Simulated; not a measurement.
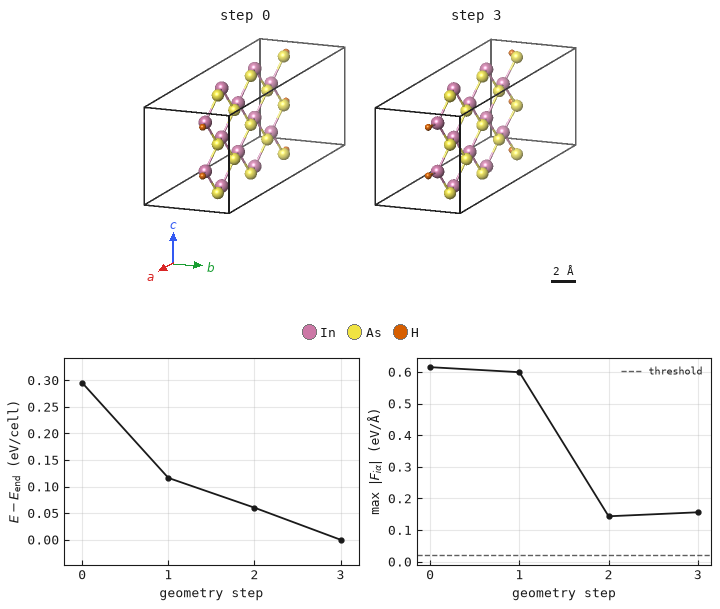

First and last geometry of a relaxation of a wire of composition In5As5H2, with the history of the run. A ball-and-stick model of the 2 repeat of the cell, with the vacuum cut short, seen slightly off an axis.

Case: zigzag ribbon, 5 formula units a period, edges capped with H, edge spins opposed.

Method: DFT PBE, scalar-relativistic, plane waves, PAW. Settings: plane-wave cutoff 420 eV; k-point mesh 1 × 1 × 13; occupations gaussian; smearing width 0.05 eV; collinear spin; cell relaxed at fixed a, b, alpha, beta, gamma; force threshold 0.02 eV/Å; at most 45 steps.

### What do the curves and the structures tell?

The run was cut off at its time limit before it had confirmed the relaxation, so the last structure need not be the relaxed one. The atom that moves furthest relative to the centre of the atoms is an H atom (0.48 Å). By element the largest moves are H 0.48 Å, As 0.19 Å, In 0.12 Å. Along the periodic axis the drawn cell goes c 8.720 → 8.656 Å (−0.7 %). Near-neighbour distances that change, for instance: As–In 2.603 → 2.619 Å, As–In 2.603 → 2.589 Å, As–H 1.520 → 1.533 Å, H–In 1.740 → 1.747 Å. Among the angles between lasting bonds that change: In–As–H 113.8° → 100.9°, As–In–H 113.8° → 120.6°, As–In–As 113.8° → 111.4°. After 3 geometry steps the energy has fallen by 0.295 eV per cell of the calculation. Largest force component: 0.62 eV/Å at the start, 0.16 eV/Å at the end. The program noted that the starting moments weren't kept. The run took 16 min on 4 threads of AMD EPYC (Zen 3) (shared host), peak memory 3.1 GiB.

| step | E − E(0), meV/atom | largest force component, eV/Å |
| --- | --- | --- |
| 0 | 0.00 | 0.6152 |
| 1 | -14.91 | 0.5993 |
| 2 | -19.58 | 0.1437 |
| 3 | -24.61 | 0.1563 |
